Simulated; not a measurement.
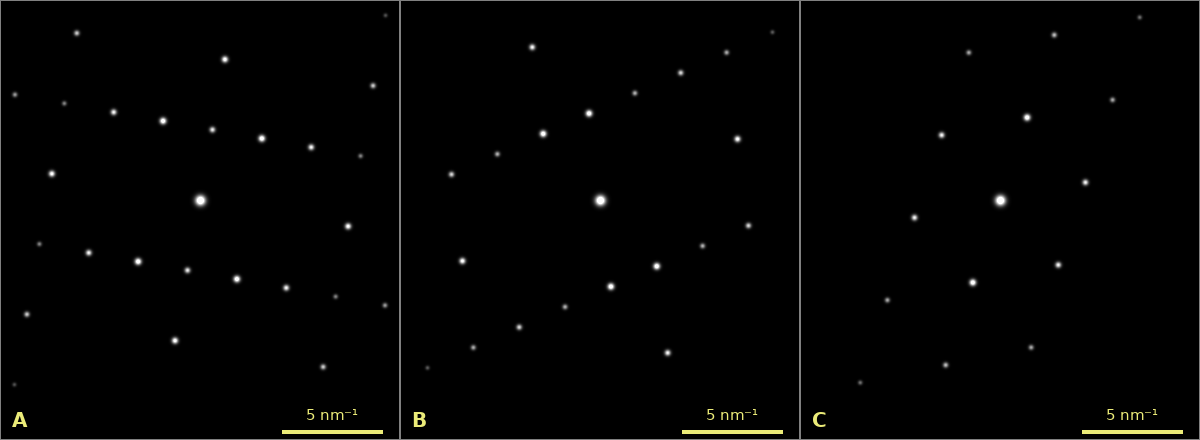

Kinematic zone-axis patterns, calculated for 200 keV electrons with B = 0.5 Å².

All three come from Ti, space group P6/mmm (No. 191), a = 4.61 Å, c = 2.80 Å (hexagonal axes). Structure: the input geometry of an electronic-structure calculation (not necessarily at equilibrium); the starting structure was generated, so it need not be a known form of this composition.

```
atom  site  symmetry       x       y       z
  Ti    1a     6/mmm  0.0000  0.0000  0.0000
  Ti    2d      -6m2  0.3333  0.6667  0.5000
```

### Assign the zone axes [100], [101], [211] to A, B and C.

A is [100]: rectangular net of 0 1 0 (itself too weak to see) at d = 3.99 Å and 0 0 1 at d = 2.80 Å, at 90.0°. B is [101]: centred rectangular net of 0 1 0 (itself too weak to see) at d = 3.99 Å and 1 0 -1 at d = 2.29 Å, at 73.3°. C is [211]: centred rectangular net of -1 2 0 at d = 2.30 Å and -1 1 1 at d = 2.29 Å, at 60.1°.

A run of the calculation behind this (3 atoms in its input) needed 3 min of wall time on 2 threads of Intel Xeon Platinum 8259CL (Skylake/Cascade Lake), with a peak memory of 1.3 GiB. The host was shared, and the program was a development build.
